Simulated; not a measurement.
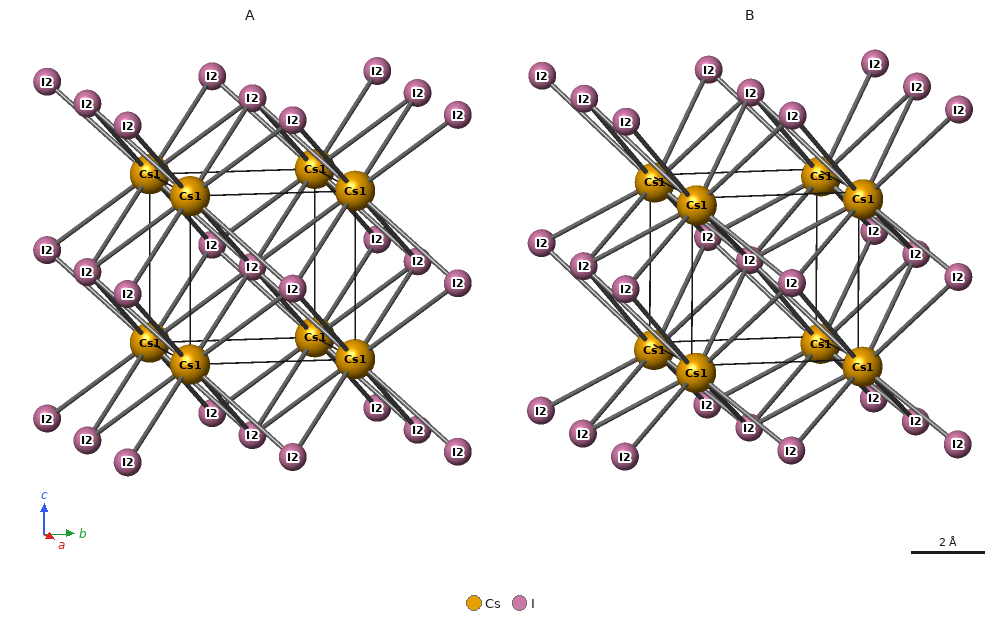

Two geometries of crystalline CsI (built on the CsCl type): one is the relaxed structure, the other was perturbed away from it. A ball-and-stick model of the cell of the calculation, seen slightly off an axis.

These are results of DFT PBE, scalar-relativistic, plane waves, PAW, not measurements. Set-up: plane-wave cutoff 420 eV; k-point mesh 8 × 8 × 8; occupations gaussian; smearing width 0.05 eV; no spin polarisation.

### Which one is perturbed?

Structure B is the perturbed one. The cell is strained by +1.3 % along [2 3 0], +0.1 % roughly along [2 −2 −3], −1.7 % along [3 −2 3] (volume −0.2 %) and atoms are displaced by 0.24 Å relative to the cell: Cs1 0.24 Å roughly along [0 1 −2], I2 0.24 Å roughly along [0 −1 2]. No relaxation follows. It costs 41.2 meV per atom. Pressure: 0.0 GPa before, 0.7 GPa after. The principal stresses (compression positive) are 1.5 GPa along [1 −1 1], 0.7 GPa along [3 1 −1], none along the third axis. The largest forces, 0.39 eV/Å, act on Cs1 and I2; on I2 it points along [−1 2 −3]. The forces point straight back along the displacements (cosine −0.98). The gap on the k-mesh: 3.69 eV before, 3.73 eV after. Among the bonded contacts that change: Cs–I 4.040 → 3.585 to 4.445 Å. The space group (tolerance 0.01 Å) goes from Pm-3m (No. 221) to P1 (No. 1).

Run times: of two timed runs behind this (PBE single point; inputs of 2 atoms), the shorter took 2 s of wall time and the longer 19 s, on 4 threads of Arm Neoverse N1. Launch command: `dft run input.yaml --threads 4 --pin off --max-ram 7168MiB --backend cpu --events-out ev --progress --plain --runs-dir out`. The hosts were shared with other jobs. The program was a development build.
